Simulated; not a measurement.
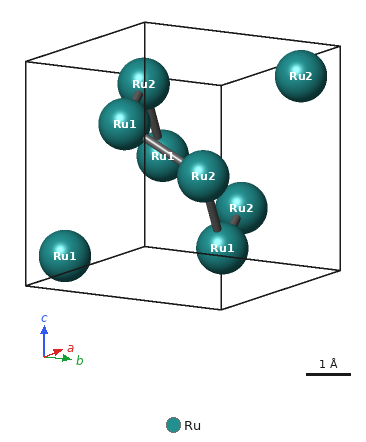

The structure (ball-and-stick view of the cell 4 times as large as that of the calculation, set on its symmetry axes, seen at an oblique angle; atoms are numbered from 1 in the order of the input). Near neighbours in the crystal (not all of them lie inside the picture): Ru has 4 Ru at 2.27 Å.

# What a change does: single-point calculation on Ru

System: Ru (Fd-3m, 2 atoms in the cell).
Method of run 1: DFT, PBEsol, plane waves (420 eV) with PAW, scalar-relativistic, no spin polarisation.

Text and figures count atoms from 1; the logs count them from 0 in places.

**The input, run 1**
```yaml
crystal:
  lattice:
    - [0.0, 2.6218774875, 2.6218774875]
    - [2.6218774875, 0.0, 2.6218774875]
    - [2.6218774875, 2.6218774875, 0.0]
  atoms:
    - { symbol: Ru, position: [0.125, 0.125, 0.125] }
    - { symbol: Ru, position: [0.875, 0.875, 0.875] }
hamiltonian:
  xc: pbesol
  pseudopotentials:
    kind: paw
    paw:
      Ru: "pseudopotentials/Ru.paw"
basis:
  ecutwfc: 420
  fft_grid_basis: typed
kpoints:
  mp_grid: { grid: [11, 11, 11], shift: [0, 0, 0] }
magnetization:
  spin_polarized: false
scf:
  occupations: { method: fermi_dirac, width: 0.1 }
  lower_state_search: "off"
output:
  stress: true
```

Hardware: 2 threads of an Arm (aarch64) CPU, shared host.

**Output, shortened to warnings, some set-up lines, iterations and results (run 1)**
```
Warning: [file] the record states the generating functional pbe (its physics header spells it `PBE`), which answers neither for hamiltonian.xc's functional nor for the pbesol family's — results may be inconsistent (PPs are generated against a specific XC)
Basis set: ecut = 420 eV, 725 PW (Γ)
Symmetry: 48 space group operations
k-points: 56 of 1331
Initial density: superposition of atomic densities (neutral atoms: chi_scale 0, normalization atom), corrected by the library's trained network
[...]
SCF iter   1: F=—  HF=-11630.128682 eV  |F-HF|=—  |Δ(HF+E_count)|=         —  Δρ=4.10e-3  dr2=1.91e-3  ethr=1.77e-3  ⟨swp⟩=5.1  Hψ=5023  notcnv=0
SCF iter   2: F=—  HF=-11630.128123 eV  |F-HF|=—  |Δ(HF+E_count)|=   5.59e-4  Δρ=2.40e-3  dr2=7.42e-4  ethr=5.98e-6  ⟨swp⟩=2.1  Hψ=1977  notcnv=0
SCF iter   3: F=—  HF=-11630.128222 eV  |F-HF|=—  |Δ(HF+E_count)|=   9.90e-5  Δρ=3.68e-4  dr2=5.01e-5  ethr=2.32e-6  ⟨swp⟩=2.2  Hψ=1887  notcnv=0
SCF iter   4: F=—  HF=-11630.128228 eV  |F-HF|=—  |Δ(HF+E_count)|=   6.54e-6  Δρ=1.24e-4  dr2=6.87e-6  ethr=1.57e-7  ⟨swp⟩=2.0  Hψ=1446  notcnv=0
SCF iter   5: F=—  HF=-11630.128229 eV  |F-HF|=—  |Δ(HF+E_count)|=   7.77e-7  Δρ=3.11e-5  dr2=2.10e-7  ethr=2.15e-8  ⟨swp⟩=2.4  Hψ=1522  notcnv=0
SCF iter   6: F=-11630.128229 eV  HF=-11630.128229 eV  |F-HF|=8.91e-10  |Δ(HF+E_count)|=   3.88e-8  Δρ=4.49e-6  dr2=4.95e-9  ethr=3.13e-10  ⟨swp⟩=4.0  Hψ=3648  notcnv=0
SCF 1 converged in 6 iterations: F = -11630.128229 eV  dr2 = 4.95e-9
SCF converged after 6 iterations
Free energy (F): -11630.128229 eV
Harris-Foulkes:  -11630.128229 eV  (|F-HF|=8.91e-10)
Internal energy: -11630.073815 eV  (E = F + TS)
E sigma→0 (E₀):  -11630.101022 eV
Entropy (-TS):   -0.054414 eV (-27.207 meV/atom)
Fermi energy:    16.479682 eV
--- Per-component energies (eV) ---
  E_band       = -327.065852
  E_kinetic    = 1036.558716
  E_local      = -3658.370877  (includes V_loc(G=0)·N_el)
  E_nonlocal   = 695.711689
  E_hartree    = 1262.688743
  E_xc         = -378.291022
  E_vxc        = -476.476195  (∫ρ·V_xc dr)
  E_paw        = -6802.010144  (= ΣΔE_a)
  E_vpaw       = -449.869743  (= ΣTr[D̂ρ^β])
  E_aug_tail   = -0.000370  (compensation charges beyond the density's cutoff)
  E_ewald      = -3786.867142
  E_core_change = 0.506592  (= ΣΔE_core)
  E_smearing   = -0.054414  (= −TS)
  E_closure    = -0.000000  (closes the sum)
  Σ components = -11630.128229   (vs F -11630.128229, Δ=0.00e0)
--- Stress (GPa, compression-positive) ---
       18.465240      -0.000000       0.000000
        0.000000      18.465240       0.000000
        0.000000       0.000000      18.465240
  P = ⅓ Tr σ = 18.4652 GPa (184.652 kbar)
```

For run 2 the input was changed thus:
```diff
-    - [0.0, 2.6218774875, 2.6218774875]
-    - [2.6218774875, 0.0, 2.6218774875]
-    - [2.6218774875, 2.6218774875, 0.0]
+    - [0.0, 2.6593379413, 2.6593379413]
+    - [2.6593379413, 0.0, 2.6593379413]
+    - [2.6593379413, 2.6593379413, 0.0]
```

What does this change do to the results?

With the same functional and potentials, run 2 lies 64.3 meV per atom lower. The pressure goes from 18.47 to 8.21 GPa. The volume per atom goes from 18.02 to 18.81 Å³. The cell is scaled evenly with the atoms at fixed fractional positions, so −ΔP/Δ ln V estimates the bulk modulus midway between the two volumes: about 240 GPa. The number of SCF iterations is the same.

**Output, shortened to warnings, some set-up lines, iterations and results (run 2)**
```
Warning: [file] the record states the generating functional pbe (its physics header spells it `PBE`), which answers neither for hamiltonian.xc's functional nor for the pbesol family's — results may be inconsistent (PPs are generated against a specific XC)
Basis set: ecut = 420 eV, 725 PW (Γ)
Symmetry: 48 space group operations
k-points: 56 of 1331
Initial density: superposition of atomic densities (neutral atoms: chi_scale 0, normalization atom), corrected by the library's trained network
[...]
SCF iter   1: F=—  HF=-11630.255608 eV  |F-HF|=—  |Δ(HF+E_count)|=         —  Δρ=4.49e-3  dr2=2.08e-3  ethr=1.77e-3  ⟨swp⟩=5.2  Hψ=4859  notcnv=0
SCF iter   2: F=—  HF=-11630.256514 eV  |F-HF|=—  |Δ(HF+E_count)|=   9.06e-4  Δρ=2.56e-3  dr2=7.41e-4  ethr=6.50e-6  ⟨swp⟩=2.2  Hψ=2138  notcnv=0
SCF iter   3: F=—  HF=-11630.256813 eV  |F-HF|=—  |Δ(HF+E_count)|=   2.99e-4  Δρ=3.50e-4  dr2=3.97e-5  ethr=2.31e-6  ⟨swp⟩=2.1  Hψ=1828  notcnv=0
SCF iter   4: F=—  HF=-11630.256822 eV  |F-HF|=—  |Δ(HF+E_count)|=   8.38e-6  Δρ=1.06e-4  dr2=5.56e-6  ethr=1.24e-7  ⟨swp⟩=1.8  Hψ=1323  notcnv=0
SCF iter   5: F=—  HF=-11630.256823 eV  |F-HF|=—  |Δ(HF+E_count)|=   9.70e-7  Δρ=3.34e-5  dr2=2.84e-7  ethr=1.74e-8  ⟨swp⟩=2.2  Hψ=1505  notcnv=0
SCF iter   6: F=-11630.256823 eV  HF=-11630.256823 eV  |F-HF|=1.07e-9  |Δ(HF+E_count)|=   3.26e-8  Δρ=4.83e-6  dr2=5.44e-9  ethr=3.13e-10  ⟨swp⟩=4.0  Hψ=3694  notcnv=0
SCF 1 converged in 6 iterations: F = -11630.256823 eV  dr2 = 5.44e-9
SCF converged after 6 iterations
Free energy (F): -11630.256823 eV
Harris-Foulkes:  -11630.256823 eV  (|F-HF|=1.07e-9)
Internal energy: -11630.199685 eV  (E = F + TS)
E sigma→0 (E₀):  -11630.228254 eV
Entropy (-TS):   -0.057138 eV (-28.569 meV/atom)
Fermi energy:    15.555948 eV
--- Per-component energies (eV) ---
  E_band       = -353.106345
  E_kinetic    = 1033.258915
  E_local      = -3736.200949  (includes V_loc(G=0)·N_el)
  E_nonlocal   = 694.918334
  E_hartree    = 1289.566308
  E_xc         = -377.162543
  E_vxc        = -474.972291  (∫ρ·V_xc dr)
  E_paw        = -6801.562053  (= ΣΔE_a)
  E_vpaw       = -449.244362  (= ΣTr[D̂ρ^β])
  E_aug_tail   = -0.000410  (compensation charges beyond the density's cutoff)
  E_ewald      = -3733.523880
  E_core_change = 0.506592  (= ΣΔE_core)
  E_smearing   = -0.057138  (= −TS)
  E_closure    = 0.000000  (closes the sum)
  Σ components = -11630.256823   (vs F -11630.256823, Δ=0.00e0)
--- Stress (GPa, compression-positive) ---
        8.213210       0.000000       0.000000
       -0.000000       8.213210      -0.000000
       -0.000000       0.000000       8.213210
  P = ⅓ Tr σ = 8.2132 GPa (82.132 kbar)
```

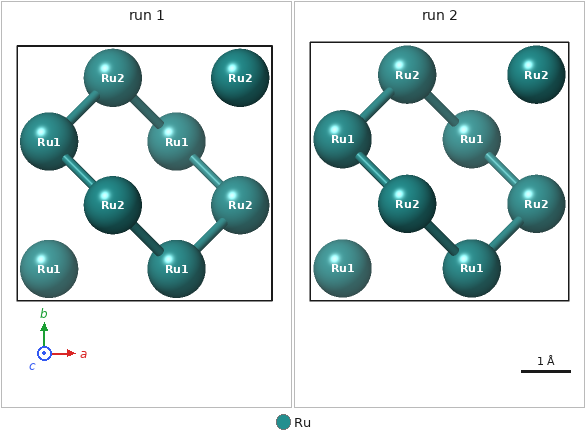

The two input geometries at one scale (ball-and-stick view of the cell 4 times as large as that of the calculation, set on its symmetry axes, along the c axis). No atom moves by more than 0.005 Å relative to the cell. The drawn cell changes as follows: a = b = c 5.244 → 5.319 Å (+1.4 %); the volume changes by +4.3 %. Among the contacts that change: Ru1–Ru2 2.271 → 2.303 Å.

**The two runs side by side**

```tsv
quantity	run 1	run 2
outcome	converged	converged
free energy per atom (eV)	−5815.0641	−5815.1284
energy per atom, smearing taken to zero (eV)	−5815.0505	−5815.1141
pressure (GPa)	18.47	8.21
volume per atom (Å³)	18.02	18.81
SCF iterations	6	6
irreducible k-points	56	56
plane waves at Γ	725	725
wall time (shared host)	1.2 s	1.2 s
```

For both runs: Warnings: the PAW datasets were made with another functional. For run 1: The cell is under a pressure of 18.5 GPa at this level, so it is not at its volume of zero pressure. For run 2: The cell is under a pressure of 8.2 GPa at this level, so it is not at its volume of zero pressure.
